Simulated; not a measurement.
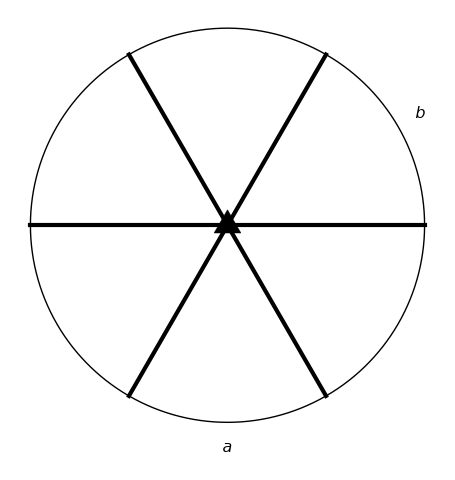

Stereographic projection: heavy lines are mirror planes (a heavy rim: a mirror in the plane of the page); lens, triangle, square and hexagon are 2-, 3-, 4- and 6-fold axes, a lens in an open square is −4, a triangle in an open hexagon −6; thin dashed diameters join the ends of axes that lie in the page; a small open circle marks inversion. The c axis points at the viewer. Computed from the symmetry operations of a computed or model structure of composition AlGaN2, which need not be its known form.

Name the crystal class.

3m (C3v), order 6, trigonal system: one threefold axis, three mirror planes.

Which physical properties does it allow?

It is not centrosymmetric; polar, so pyroelectricity and piezoelectricity are allowed; it is not chiral.

Run time: the calculation behind this (4 atoms in its input) needed 98 s (wall time) on one NVIDIA H100 GPU, with 2 threads of AMD EPYC 7R13 (Zen 3). The host was shared with other jobs. The program was a development build.
